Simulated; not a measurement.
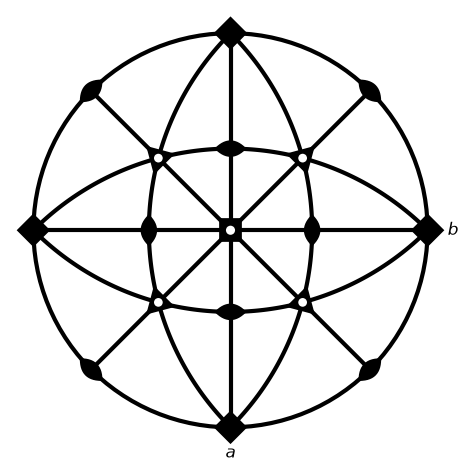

Stereographic projection: heavy lines are mirror planes (a heavy rim: a mirror in the plane of the page); lens, triangle, square and hexagon are 2-, 3-, 4- and 6-fold axes, a lens in an open square is −4, a triangle in an open hexagon −6; thin dashed diameters join the ends of axes that lie in the page; a small open circle marks inversion. The c axis points at the viewer. Computed from the symmetry operations of a computed or model structure of composition SiPbO3, which need not be its known form.

Which point group is this?

m-3m (Oh), order 48, cubic system: three fourfold axes, four threefold axes, six twofold axes, nine mirror planes, an inversion centre.

Can such a crystal be piezoelectric, pyroelectric or chiral?

It is centrosymmetric, so neither piezoelectric nor pyroelectric; it is not chiral.

The PBEsol relaxation behind this (20 atoms in its input) took 82 s of wall time on one NVIDIA H100 GPU, with 2 threads of AMD EPYC 7R13 (Zen 3). The host was shared, and the program was a development build.
